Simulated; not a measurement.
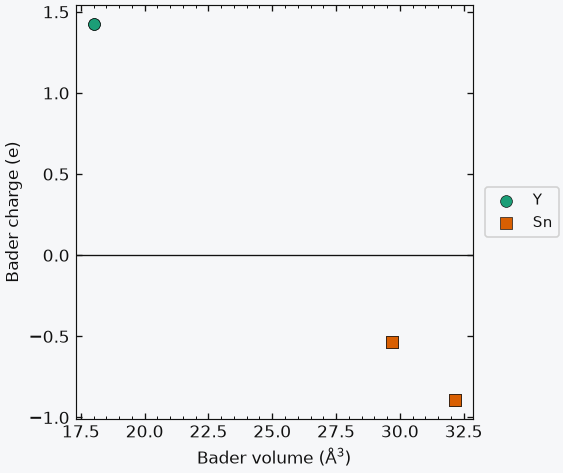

Source: calculation with the program.

Bader charges of the atoms (positive: electrons lost), against the volumes of their basins.

This input was run:

```
crystal:
  lattice:
    - [4.399472, 0.0, 0.0]
    - [2.199736, -8.409566, 0.0]
    - [0.0, 0.0, -4.316668]
  atoms:
    - { symbol: Sn, position: [0.4401, 0.1198, 0.75] }
    - { symbol: Sn, position: [0.5599, 0.8802, 0.25] }
    - { symbol: Sn, position: [0.7492, 0.5016, 0.75] }
    - { symbol: Sn, position: [0.2508, 0.4984, 0.25] }
    - { symbol: "Y", position: [0.1034, 0.7932, 0.75] }
    - { symbol: "Y", position: [0.8966, 0.2068, 0.25] }
  symmetry: { tolerance: 0.0003 }
kpoints:
  mp_grid: { grid: [8, 8, 8], shift: [0, 0, 0] }
  band_path:
    path:
      - [0.0, 0.0, 0.0]
      - [0.0, -0.5, 0.0]
      - [0.46578914, -0.26710543, 0.0]
      - [0.53421086, 0.26710543, 0.0]
      - [0.0, 0.0, 0.0]
      - [0.0, 0.0, -0.5]
      - [0.53421086, 0.26710543, -0.5]
      - [0.46578914, -0.26710543, -0.5]
      - [0.0, -0.5, -0.5]
      - [0.0, -0.5, 0.0]
      - [0.0, 0.0, 0.0]
    npoints: 6
magnetization:
  spin_polarized: false
scf:
  occupations: { method: fermi_dirac }
  lower_state_search: "off"
  max_iter: 200
hamiltonian:
  pseudopotentials: { kind: paw }
  xc: pbe
basis:
  ecutwfc: 420
  fft_grid_basis: typed
output:
  forces: true
  stress: true
  eigenvalues: true
  bader: true
  populations: true
  elf: true
  write_potential: true
  volumetric_format: npy
  dos:
    e_range: [-12, 8]
    de: 0.05
    projected: { site_lists: { Sn: [Sn], "Y": ["Y"] } }
checkpoint:
  read: saved_state
```

> What are the charges by element?

The Bader charges are Y +1.43 e and Sn from −0.89 to −0.53 e. Electrons move from Y to Sn, 2.9 e a cell.

> Are all Sn atoms alike?

The charges of the Sn atoms differ by up to 0.36 e, so they sit on unlike sites.

The structure was built from a prototype or by substitution, so it need not be a known phase.

Timing: the run behind this (6 atoms in its input) needed 2.1 min on one thread (processor not recorded). The program was a development build.
